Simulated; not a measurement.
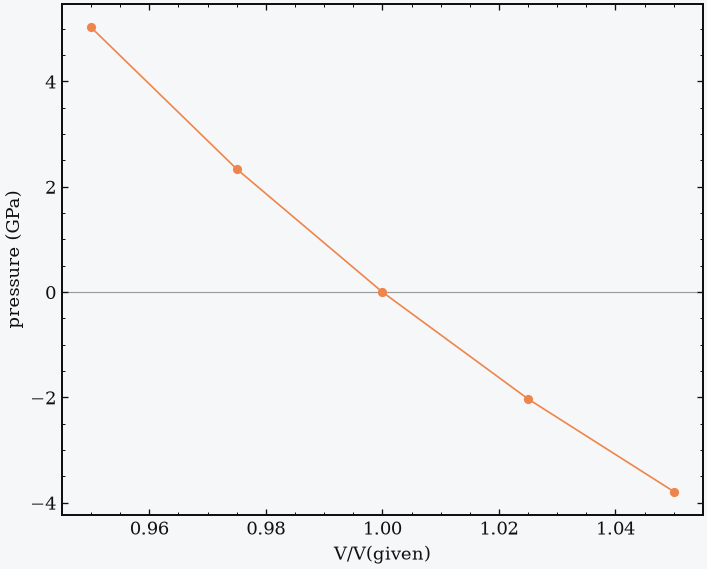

The plot gives the computed pressure against V/V(given) for GaP, space group Fm-3m (No. 225) (cell built by us, not taken from a database).

Cell as given: a = 3.649 Å, b = 3.649 Å, c = 3.649 Å, α = 60.00°, β = 60.00°, γ = 60.00°; 2 atoms.

How it was computed, with an electronic-structure code: periodic Kohn-Sham DFT of a crystal at fixed atoms, scaled to the stated factor times the given cell; pressure positive in compression. Level: PBE.

method frozen-core PAW; relativity scalar; k mesh 12×12×12; occupations Fermi–Dirac; smearing width 0.05 eV; wave cutoff 420 eV; PAW set soft_2.

V(given) is 17.18 Å³/atom.

> How does the pressure vary with V/V(given)?

It falls from 5.028 GPa at V/V(given) 0.950 to −3.789 GPa at 1.050, and changes sign near 1.000.

> What does the calculation give for the volume at zero pressure from a fit of the pressures?

17.2 Å³/atom.

Time and hardware: 5 timed runs behind this (inputs of 2 atoms) took 1.2 to 6.9 s of wall time each (median 1.2 s), on one thread (processor not recorded). The program was a development build.
